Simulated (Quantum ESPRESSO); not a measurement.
**Fields calculation, with input and output: BeI$_{2}$ (part 3 of 3)**

BeI$_{2}$ (R-3m, 3 atoms in the cell); Kohn-Sham DFT of a periodic cell, RPBE with D3, PseudoDojo 0.4 SR PBE stringent, no spin polarisation (Quantum ESPRESSO 7.5); cutoff 1442.2 eV, 8×8×8 k-mesh, Gaussian smearing of 0.1 eV. The structure was made by swapping elements on the sites of another compound; it need not be a known phase.

Geometry of the input (Å; fractional positions):
```
2.0073  1.1589  6.5474
-2.0073  1.1589  6.5474
0.0000  -2.3178  6.5474
Be 0.0000  0.0000  0.0000
I  0.2500  0.2500  0.2500
I  0.7500  0.7500  0.7500
```

Log, continued:
```
  -167.8227-167.8227-114.8079-114.8079-114.8079-114.8079-114.7903-114.7902
   -95.7024 -37.5125 -37.5123 -37.5111 -37.5110 -37.4972 -37.4970 -37.4964
   -37.4958 -37.4924 -37.4922  -5.0260  -4.7351   2.2240   2.8872   4.8280
     4.8703   6.1226   6.1968   8.6539  11.1389  11.7942  11.9081  12.1333
    15.8704  16.9165  18.2480  18.3425  19.3366

          k = 0.8650 0.2497-0.1768 ( 11352 PWs)   bands (ev):

  -167.8227-167.8227-114.8079-114.8079-114.8079-114.8079-114.7903-114.7902
   -95.7024 -37.5123 -37.5122 -37.5112 -37.5111 -37.4971 -37.4970 -37.4965
   -37.4959 -37.4925 -37.4923  -5.0483  -4.7165   2.4655   3.0554   4.4428
     4.6523   5.6024   6.2615   9.2398  11.5228  11.8211  12.1025  12.8864
    15.5825  16.3300  17.6035  18.0550  18.3640

          k = 0.6488 0.3746-0.1326 ( 11356 PWs)   bands (ev):

  -167.8227-167.8227-114.8079-114.8079-114.8079-114.8079-114.7903-114.7902
   -95.7024 -37.5125 -37.5123 -37.5113 -37.5112 -37.4970 -37.4968 -37.4966
   -37.4958 -37.4926 -37.4924  -5.2244  -4.7358   2.6966   3.1235   4.3077
     5.0463   6.1867   6.2686   9.1345  11.2116  11.9439  11.9945  13.0468
    15.9504  16.1005  17.0774  17.6001  18.0392

          k =-0.0000 0.0000 0.2652 ( 11378 PWs)   bands (ev):

  -167.8227-167.8227-114.8079-114.8079-114.8079-114.8079-114.7903-114.7902
   -95.7024 -37.5125 -37.5125 -37.5125 -37.5125 -37.4967 -37.4967 -37.4958
   -37.4958 -37.4934 -37.4930  -5.8230  -5.1692   2.7822   5.7004   6.2432
     6.2432   6.4278   6.4278  10.1386  10.6473  11.1828  11.1828  14.6660
    15.2908  15.2908  15.6374  16.0638  16.9447

          k =-0.0000-0.2497 0.3094 ( 11399 PWs)   bands (ev):

  -167.8227-167.8227-114.8079-114.8079-114.8079-114.8079-114.7903-114.7902
   -95.7024 -37.5125 -37.5124 -37.5123 -37.5123 -37.4968 -37.4965 -37.4962
   -37.4959 -37.4932 -37.4929  -5.6968  -5.1477   2.9830   5.2695   5.4762
     5.9979   6.1333   6.3675  10.3002  11.1748  11.3847  11.5917  13.9686
    14.6365  15.3545  15.8296  16.6462  17.4352

          k = 0.0000 1.4983 0.0000 ( 11373 PWs)   bands (ev):

  -167.8227-167.8227-114.8079-114.8079-114.8079-114.8079-114.7903-114.7902
   -95.7024 -37.5125 -37.5124 -37.5118 -37.5117 -37.4970 -37.4964 -37.4963
   -37.4961 -37.4929 -37.4927  -5.4113  -5.0306   3.0438   4.3019   4.7778
     5.4899   5.6215   6.2461   9.7326  11.4387  11.7977  12.7109  13.0270
    14.8338  15.3451  16.6947  16.8785  17.8008

          k = 0.0000 1.2486 0.0442 ( 11362 PWs)   bands (ev):

  -167.8227-167.8227-114.8079-114.8079-114.8079-114.8079-114.7902-114.7902
   -95.7024 -37.5125 -37.5123 -37.5113 -37.5112 -37.4971 -37.4967 -37.4963
   -37.4961 -37.4925 -37.4925  -5.0730  -4.9121   2.5582   3.4462   4.9070
     5.1041   5.2851   6.0945   9.1376  11.1809  12.0070  12.4588  12.7520
    15.9493  16.1675  17.0285  17.8829  18.4708

          k = 0.0000 0.9989 0.0884 ( 11356 PWs)   bands (ev):

  -167.8227-167.8227-114.8079-114.8079-114.8079-114.8079-114.7903-114.7902
   -95.7024 -37.5125 -37.5123 -37.5111 -37.5110 -37.4970 -37.4969 -37.4965
   -37.4959 -37.4925 -37.4923  -4.9989  -4.7698   2.3308   3.0109   4.6296
     4.9457   5.7308   6.0617   8.9152  11.1543  12.0076  12.1583  12.5314
    16.2051  16.4088  17.5740  17.8400  19.3550

          k =-0.2163-0.1249 0.3536 ( 11385 PWs)   bands (ev):

  -167.8227-167.8227-114.8079-114.8079-114.8079-114.8079-114.7903-114.7902
   -95.7024 -37.5125 -37.5124 -37.5123 -37.5123 -37.4968 -37.4964 -37.4963
   -37.4958 -37.4932 -37.4929  -5.6646  -5.1886   3.1039   4.9765   5.7277
     5.8317   6.0286   6.5769  10.3216  10.9966  11.4040  11.6615  14.3182
    14.4652  15.5904  15.6717  16.4531  16.6207

          k =-0.2163 1.6232 0.0442 ( 11373 PWs)   bands (ev):

  -167.8227-167.8227-114.8079-114.8079-114.8079-114.8079-114.7903-114.7902
   -95.7024 -37.5124 -37.5124 -37.5120 -37.5119 -37.4969 -37.4966 -37.4963
   -37.4959 -37.4929 -37.4927  -5.4638  -5.1078   3.1721   4.4278   4.9166
     5.5466   5.9788   6.1550  10.0531  11.2144  11.8866  12.2590  13.7458
    14.0581  15.2553  16.1151  16.8176  17.6553

          k =-0.2163 1.3734 0.0884 ( 11362 PWs)   bands (ev):

  -167.8227-167.8227-114.8079-114.8079-114.8079-114.8079-114.7902-114.7902
   -95.7024 -37.5123 -37.5123 -37.5116 -37.5115 -37.4970 -37.4968 -37.4962
   -37.4961 -37.4926 -37.4925  -5.1631  -4.9646   2.8091   3.6678   4.6981
     5.3012   5.4258   5.9380   9.5434  11.2941  11.8449  12.8757  13.0249
    14.6428  15.8461  16.6037  17.3717  18.5934

          k =-0.2163 1.1237 0.1326 ( 11346 PWs)   bands (ev):

  -167.8227-167.8227-114.8079-114.8079-114.8079-114.8079-114.7902-114.7902
   -95.7024 -37.5123 -37.5122 -37.5112 -37.5111 -37.4971 -37.4970 -37.4963
   -37.4960 -37.4924 -37.4923  -4.9575  -4.8173   2.3918   3.1422   4.5534
     4.8730   5.5310   5.9517   9.1609  11.3249  11.7753  12.6011  12.7030
    15.8603  16.3422  16.9626  17.9243  19.3533

          k = 1.2976 0.7492-0.2652 ( 11362 PWs)   bands (ev):

  -167.8227-167.8227-114.8079-114.8079-114.8079-114.8079-114.7903-114.7902
   -95.7024 -37.5125 -37.5124 -37.5119 -37.5117 -37.4969 -37.4968 -37.4963
   -37.4958 -37.4928 -37.4926  -5.3697  -5.0776   3.1047   3.9311   5.2181
     5.3477   5.6433   6.4649   9.5605  11.4521  11.6575  12.3571  13.0486
    15.0104  15.3773  16.3933  16.9845  17.3957

          k = 1.2976 0.4994-0.2210 ( 11351 PWs)   bands (ev):

  -167.8227-167.8227-114.8079-114.8079-114.8079-114.8079-114.7903-114.7902
   -95.7024 -37.5124 -37.5123 -37.5115 -37.5114 -37.4970 -37.4969 -37.4962
   -37.4959 -37.4925 -37.4925  -5.1635  -4.9632   2.7989   3.5398   4.7857
     5.2557   5.5890   6.0023   9.4482  11.1736  11.9581  12.6422  12.9469
    14.6686  16.0798  16.5959  17.1833  18.7694

          k = 1.2976 0.2497-0.1768 ( 11366 PWs)   bands (ev):

  -167.8227-167.8227-114.8079-114.8079-114.8079-114.8079-114.7902-114.7902
   -95.7024 -37.5121 -37.5121 -37.5114 -37.5114 -37.4971 -37.4971 -37.4962
   -37.4961 -37.4924 -37.4924  -4.9395  -4.8399   2.5665   3.2355   4.2652
     4.7645   5.5751   5.7497   9.4644  10.8586  12.5330  12.7667  14.0502
    14.1328  16.2720  16.8395  16.9575  19.3467

          k = 1.0813 0.6243-0.1768 ( 11358 PWs)   bands (ev):

  -167.8227-167.8227-114.8079-114.8079-114.8079-114.8079-114.7903-114.7902
   -95.7024 -37.5125 -37.5124 -37.5113 -37.5112 -37.4971 -37.4969 -37.4964
   -37.4959 -37.4925 -37.4924  -5.0789  -4.9027   2.4904   3.2808   5.0195
     5.0933   5.5956   6.2372   8.9059  11.3230  11.8187  12.1417  12.3601
    16.0043  16.2752  17.5632  17.7218  18.7660

          k =-0.0000 0.0000 0.3978 ( 11398 PWs)   bands (ev):

  -167.8227-167.8227-114.8079-114.8079-114.8079-114.8079-114.7903-114.7902
   -95.7024 -37.5125 -37.5125 -37.5125 -37.5125 -37.4966 -37.4966 -37.4961
   -37.4961 -37.4932 -37.4930  -5.7180  -5.3044   3.2111   5.0499   6.2459
     6.2459   6.4221   6.4221  10.4519  10.6704  11.2018  11.2018  14.4607
    15.3831  15.3831  15.9065  15.9899  16.9433

          k = 0.0000 1.7480 0.0884 ( 11387 PWs)   bands (ev):

  -167.8227-167.8227-114.8079-114.8079-114.8079-114.8079-114.7903-114.7902
   -95.7024 -37.5125 -37.5124 -37.5123 -37.5123 -37.4966 -37.4964 -37.4963
   -37.4960 -37.4931 -37.4930  -5.5942  -5.2734   3.3374   4.8633   5.4473
     5.9204   6.0987   6.4613  10.3464  11.1802  11.3804  11.7693  13.9447
    14.5763  15.1193  15.8533  16.7370  17.1557

          k = 0.0000 1.4983 0.1326 ( 11371 PWs)   bands (ev):

  -167.8227-167.8227-114.8079-114.8079-114.8079-114.8079-114.7902-114.7902
   -95.7024 -37.5125 -37.5124 -37.5119 -37.5117 -37.4969 -37.4967 -37.4962
   -37.4961 -37.4927 -37.4927  -5.3346  -5.1177   3.1068   4.1422   5.1088
     5.4037   5.4518   6.3752   9.6057  11.5128  11.7052  12.5831  12.9347
    14.9976  15.0724  16.6831  16.9576  17.5887

          k = 1.5138 0.8740-0.2210 ( 11376 PWs)   bands (ev):

  -167.8227-167.8227-114.8079-114.8079-114.8079-114.8079-114.7903-114.7902
   -95.7024 -37.5125 -37.5124 -37.5124 -37.5123 -37.4965 -37.4965 -37.4962
   -37.4961 -37.4930 -37.4930  -5.5701  -5.3011   3.4182   4.7058   5.5806
     5.8583   6.0299   6.5412  10.3512  11.1314  11.3882  11.7785  14.0747
    14.4949  15.2502  15.7542  16.6367  16.6542

          k = 1.5138 0.6243-0.1768 ( 11362 PWs)   bands (ev):

  -167.8227-167.8227-114.8079-114.8079-114.8079-114.8079-114.7902-114.7902
   -95.7024 -37.5124 -37.5124 -37.5120 -37.5120 -37.4967 -37.4967 -37.4961
   -37.4961 -37.4928 -37.4928  -5.4008  -5.1796   3.2701   4.3680   5.1233
     5.2779   5.9738   6.1714  10.0233  11.1949  11.8820  12.4132  13.7140
    13.8875  15.1871  16.1150  16.9209  17.4583

          k = 0.0000 0.0000-0.5304 ( 11398 PWs)   bands (ev):

  -167.8227-167.8227-114.8079-114.8079-114.8079-114.8079-114.7902-114.7902
   -95.7024 -37.5125 -37.5125 -37.5125 -37.5125 -37.4964 -37.4964 -37.4963
   -37.4963 -37.4931 -37.4931  -5.6463  -5.3884   3.4929   4.6877   6.2471
     6.2471   6.4196   6.4196  10.5961  10.6530  11.2099  11.2099  14.3861
    15.4001  15.4001  15.8915  16.1933  17.3701

     the Fermi energy is     7.2077 ev

!    total energy              =   -1279.62849449 Ry
     estimated scf accuracy    <          1.2E-10 Ry
     smearing contrib. (-TS)   =      -0.00000000 Ry
     internal energy E=F+TS    =   -1279.62849449 Ry

     The total energy is F=E-TS. E is the sum of the following terms:
     one-electron contribution =   -1027.24727313 Ry
     hartree contribution      =     471.04637167 Ry
     xc contribution           =    -163.89829293 Ry
     ewald contribution        =    -559.45738126 Ry
     DFT-D3 Dispersion         =      -0.07191883 Ry

     convergence has been achieved in   9 iterations

     Forces acting on atoms (cartesian axes, Ry/au):

     atom    1 type  1   force =     0.00000000   -0.00000000   -0.00000000
     atom    2 type  2   force =     0.00000000   -0.00000000    0.04268654
     atom    3 type  2   force =     0.00000000    0.00000000   -0.04268654

     Total force =     0.060368     Total SCF correction =     0.000056

     Computing stress (Cartesian axis) and pressure

          total   stress  (Ry/bohr**3)                   (kbar)     P=      -41.11
  -0.00028954  -0.00000000   0.00000000          -42.59       -0.00        0.00
   0.00000000  -0.00028954  -0.00000000            0.00      -42.59       -0.00
  -0.00000000  -0.00000000  -0.00025932           -0.00       -0.00      -38.15

=------------------------------------------------------------------------------=
   JOB DONE.
=------------------------------------------------------------------------------=
```

File pp_density.out:
```
This program is part of the open-source Quantum ESPRESSO suite
     for quantum simulation of materials; please cite
         "P. Giannozzi et al., J. Phys.:Condens. Matter 21 395502 (2009);
         "P. Giannozzi et al., J. Phys.:Condens. Matter 29 465901 (2017);
         "P. Giannozzi et al., J. Chem. Phys. 152 154105 (2020);
          URL
     in publications or presentations arising from this work. More details at

     ./tmp/pwscf.save/

     IMPORTANT: XC functional enforced from input :
     Exchange-correlation= RPBE
                           (   1   4  44   4   0   0   0)
     Any further DFT definition will be discarded
     Please, verify this is what you really want

     G-vector sticks info
     --------------------
     sticks:   dense  smooth     PW     G-vecs:    dense   smooth      PW
     Sum        3215    3215    949                90921    90921   14431

     Using Slab Decomposition

     Calling punch_plot, plot_num =   0
     Writing data to file  density.dat
     Reading data from file  density.dat

     Writing data to be plotted to file density.cube
     Plot Type: 3D                     Output format: Gaussian cube

=------------------------------------------------------------------------------=
   JOB DONE.
=------------------------------------------------------------------------------=
```

File pp_elf.out:
```
This program is part of the open-source Quantum ESPRESSO suite
     for quantum simulation of materials; please cite
         "P. Giannozzi et al., J. Phys.:Condens. Matter 21 395502 (2009);
         "P. Giannozzi et al., J. Phys.:Condens. Matter 29 465901 (2017);
         "P. Giannozzi et al., J. Chem. Phys. 152 154105 (2020);
          URL
     in publications or presentations arising from this work. More details at

     ./tmp/pwscf.save/

     IMPORTANT: XC functional enforced from input :
     Exchange-correlation= RPBE
                           (   1   4  44   4   0   0   0)
     Any further DFT definition will be discarded
     Please, verify this is what you really want

     G-vector sticks info
     --------------------
     sticks:   dense  smooth     PW     G-vecs:    dense   smooth      PW
     Sum        3215    3215    949                90921    90921   14431

     Using Slab Decomposition

     Calling punch_plot, plot_num =   8
     Message from routine do_elf_kin:
     elf/kin + US not fully implemented
     Writing data to file  elf.dat
     Reading data from file  elf.dat

     Writing data to be plotted to file elf.cube
     Plot Type: 3D                     Output format: Gaussian cube

=------------------------------------------------------------------------------=
   JOB DONE.
=------------------------------------------------------------------------------=
```

File pp_potential_ks.out:
```
This program is part of the open-source Quantum ESPRESSO suite
     for quantum simulation of materials; please cite
         "P. Giannozzi et al., J. Phys.:Condens. Matter 21 395502 (2009);
         "P. Giannozzi et al., J. Phys.:Condens. Matter 29 465901 (2017);
         "P. Giannozzi et al., J. Chem. Phys. 152 154105 (2020);
          URL
     in publications or presentations arising from this work. More details at

     ./tmp/pwscf.save/

     IMPORTANT: XC functional enforced from input :
     Exchange-correlation= RPBE
                           (   1   4  44   4   0   0   0)
     Any further DFT definition will be discarded
     Please, verify this is what you really want

     G-vector sticks info
     --------------------
     sticks:   dense  smooth     PW     G-vecs:    dense   smooth      PW
     Sum        3215    3215    949                90921    90921   14431

     Using Slab Decomposition

     Calling punch_plot, plot_num =   1
     Writing data to file  potential_ks.dat
     Reading data from file  potential_ks.dat

     Writing data to be plotted to file potential_ks.cube
     Plot Type: 3D                     Output format: Gaussian cube

=------------------------------------------------------------------------------=
   JOB DONE.
=------------------------------------------------------------------------------=
```

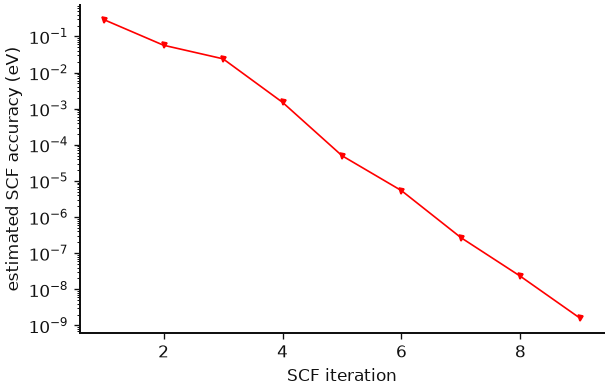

*Convergence of the self-consistent field: estimated SCF accuracy against the iteration.*

The field takes 9 iterations in all.

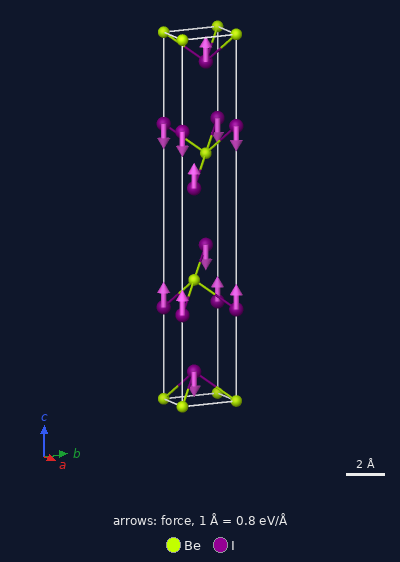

*Forces on the atoms as pink arrows (ball-and-stick view of the cell 3 times as large as that of the calculation, set on its symmetry axes, seen slightly off an axis).*

The largest act on I2, I3 (1.10 eV/Å). Atoms are counted from 1 in the order of the input and aren't labelled in the picture. The geometry is not a stationary point of this energy.

Summary:

- outcome: converged
- space group (tolerance 0.01 Å): R-3m (166)
- electrons treated: 54
- free energy: −17410.2326 eV
- Fermi energy of the self-consistent step: 7.208 eV
- gap on the k-point mesh: 1.93 eV
- pressure: −4.11 GPa
- largest force (length of the vector): 1.098 eV/Å
- hardware: 1 thread of AMD EPYC (Zen 5), 16 GiB of memory available, shared host
- wall time: 6.9 min
- peak memory: 0.65 GiB

Remarks:

Further notes kept with the run: potentials made for another functional. Points of doubt noted for this run: potentials made for another functional.
